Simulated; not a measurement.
Input of the run:

```
crystal:
  lattice:
    - [2.3892080394, 1.3794099047, 4.2942872365]
    - [-2.3892080394, 1.3794099047, 4.2942872365]
    - [0.0, -2.7588198094, 4.2942872365]
  atoms:
    - { symbol: Li, position: [0.2113004571, 0.2113004571, 0.2113004571] }
    - { symbol: Li, position: [0.703462368, 0.703462368, 0.703462368] }
    - { symbol: Li, position: [0.4914571106, 0.4914571106, 0.4914571106] }
    - { symbol: Al, position: [0.0066171122, 0.0066171122, 0.0066171122] }
    - { symbol: H, position: [0.3754029854, 0.8023486842, 0.1026714317] }
    - { symbol: H, position: [0.8972055282, 0.6459314443, 0.2634536209] }
    - { symbol: H, position: [0.6459314443, 0.2634536209, 0.8972055282] }
    - { symbol: H, position: [0.8023486842, 0.1026714317, 0.3754029854] }
    - { symbol: H, position: [0.2634536209, 0.8972055282, 0.6459314443] }
    - { symbol: H, position: [0.1026714317, 0.3754029854, 0.8023486842] }
basis:
  ecutwfc: 500
kpoints:
  mp_grid: { grid: [6, 6, 6] }
  band_path:
    path:
      - [[0.0, 0.0, 0.0], [-0.5, -0.5, -0.5], [-0.5, -0.23545476, -0.76454524]]
      - [[-0.23545476, 0.23545476, -0.5], [0.0, 0.0, -0.5], [0.0, 0.0, 0.0], [0.0, 0.36772738, -0.36772738]]
      - [[-0.36772738, 0.0, -0.63227262], [-0.5, 0.0, -0.5], [0.0, 0.0, 0.0]]
    npoints: 14
hamiltonian:
  xc: r2scan
scf:
  occupations: { method: gaussian, width: 0.02 }
  n_extra_bands: 25
output:
  forces: true
  stress: true
  eigenvalues: true
  populations: true
  dos: { projected: true, de: 0.02, nscf_kmesh: { grid: [9, 9, 9] } }
  bader: true
  write_density: true
  write_potential: true
  elf: true
  volumetric_format: npy
```

Run as:
```bash
dft run input.yaml --threads 1 --pin off --max-ram 2048MiB --backend cpu --events-out ev --progress --plain --runs-dir out
```

What does the calculation give for the electronic structure? The path is Γ–T–H2|H0–L–Γ–S0|S2–F–Γ.

The material is gapped. The gap along this path is 4.41 eV and indirect, from the valence-band top between S2 and F to the conduction-band bottom at L; the smallest direct gap is 4.83 eV, at Γ. The top valence band spans 0.8 eV and the lowest conduction band 1.9 eV. The direct gaps are 5.95 eV at T, 5.96 eV at F and 4.83 eV at Γ. By projected weight, the top eV of the valence band is H almost alone.

The structure is an invented one, so it need not be a known or stable phase.

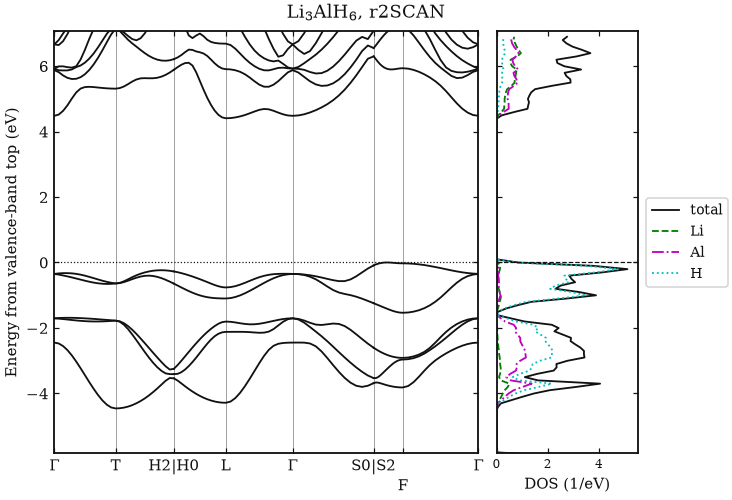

Band structure and density of states. Energies are counted from the top of the valence band. The partial curves are projected on Löwdin-orthogonalised atomic shells; they sum to less than the total at higher energies, where shells without a projector contribute.

Run time: the r2SCAN single point behind this (10 atoms in its input) needed 4.8 min of wall time on one thread of Arm Neoverse N1, with a peak memory of 0.67 GiB. The host was shared with other jobs. The program was a development build.
